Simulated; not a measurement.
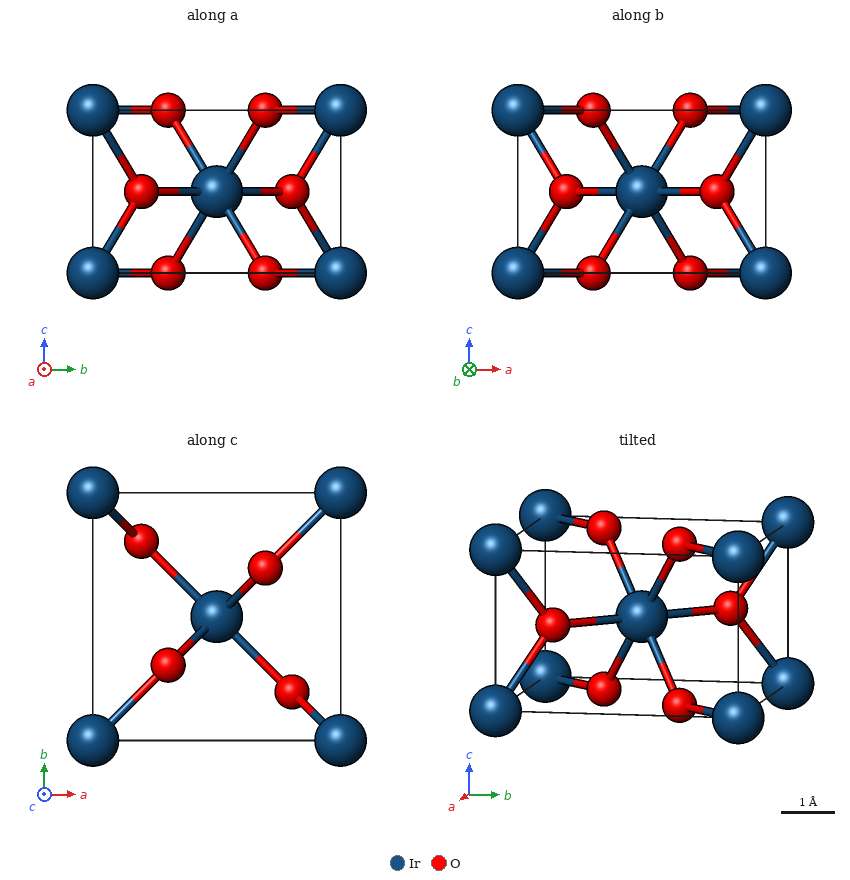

Drawn in the ball-and-stick manner and seen along the a axis, along the b axis, along the c axis and slightly off an axis. The wireframe shows the conventional unit cell.

Lattice parameters: a = 4.678 Å, b = 4.678 Å, c = 3.075 Å, α = 90.00°, β = 90.00°, γ = 90.00°. Put a along x and b in the xy plane.

Question: Give the atomic positions as a POSCAR file, with free fractional coordinates to two decimals.

Answer:
```
Ir O
1.0
     4.678    0.000    0.000
     0.000    4.678    0.000
     0.000    0.000    3.075
Ir O
2 4
Direct
  0.00 0.00 0.00
  0.50 0.50 0.50
  0.30 0.30 0.00
  0.70 0.70 0.00
  0.80 0.20 0.50
  0.20 0.80 0.50
```

The picture shows a generated cell, made by putting these elements into a known structure type (the compound may or may not exist in this form); the geometry isn't optimised. A calculation with the program used it as input.

At this level of theory the cell isn't at rest (stretched, at -10 GPa), so its distances can differ from those at equilibrium, the more so the softer the solid.

Cost: the run behind this (6 atoms in its input) took 64 s of wall time on 2 threads (processor not recorded). The program was a development build.
